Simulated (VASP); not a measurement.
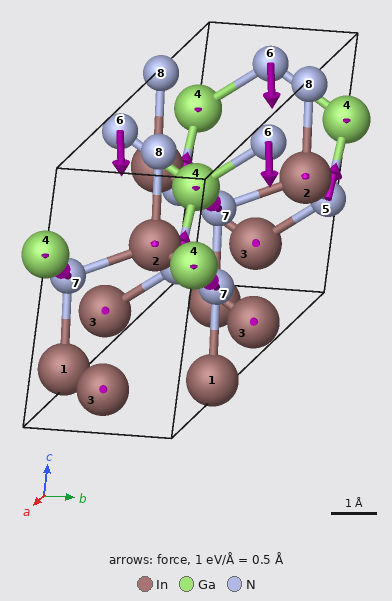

Starting geometry of solid In$_{3}$GaN$_{4}$ (a generated structure, set up in Cm) with the computed forces as purple arrows. The picture is a ball-and-stick view of the conventional cell (2 times the calculation's cell), seen slightly off an axis. Lengths and directions refer to the drawn axes.

The run lets cell and atoms move.

Level of theory: VASP 6.6.1, Kohn-Sham DFT of a periodic cell, PBEsol, VASP PAW PBE potentials, recommended.

Input file:
```
SYSTEM = In3GaN4
ALGO = Fast
EDIFF = 1E-6
EDIFFG = -0.01
ENCUT = 600
GGA = PS
IBRION = 2
ISIF = 3
ISMEAR = 0
KPAR = 2
LASPH = .TRUE.
LCHARG = .FALSE.
LREAL = .FALSE.
LWAVE = .FALSE.
NELM = 60
NSW = 40
PREC = Accurate
SIGMA = 0.02
```

Command:
```bash
cat potpaw_PBE.64/In_d/POTCAR potpaw_PBE.64/Ga_d/POTCAR potpaw_PBE.64/N/POTCAR > POTCAR
mpirun -np 2 vasp_std > vasp.out
```

Q: Is this structure relaxed? If not, where do the atoms go?

A: It isn't relaxed: the largest force vector, on N6, is 2.19 eV/Å. The atoms end up moving mostly along the starting forces (cosine between the two patterns 0.90). Over 31 geometry steps the energy falls by 0.452 eV per cell of the calculation. Largest force component: 1.8 eV/Å at the start, 0.0094 eV/Å at the end. Pressure: 1.19 GPa at the start and −0.01 GPa at the end. The atom that moves furthest relative to the cell is N6 (0.18 Å along [−1 0 −3]). Largest moves by element: N 0.18 Å, In 0.06 Å, Ga 0.03 Å. The volume changes by −0.7 %, with a 12.735 → 12.645 Å (−0.7 %), b 3.453 → 3.458 Å (+0.2 %), c 5.980 → 5.966 Å (−0.2 %), β 118.0° → 117.9°. Among the contacts that change: Ga4–N7 2.118 → 1.964 Å, Ga4–N5 2.110 → 1.967 Å, In3–N6 2.110 → 2.196 Å, Ga4–N6 2.110 → 2.033 Å. Among the angles between lasting bonds that change: N6–In1–N7 109.2° → 117.8°, In1–N6–In3 109.2° → 100.8°, N6–Ga4–N6 109.8° → 116.5°. The space group stays Cm (No. 8).

Cost: the PBEsol cell relaxation behind this (8 atoms in its input) needed 14 min of wall time on 2 MPI ranks of Intel Xeon Platinum 8175M (Skylake/Cascade Lake). The host was shared with other jobs.
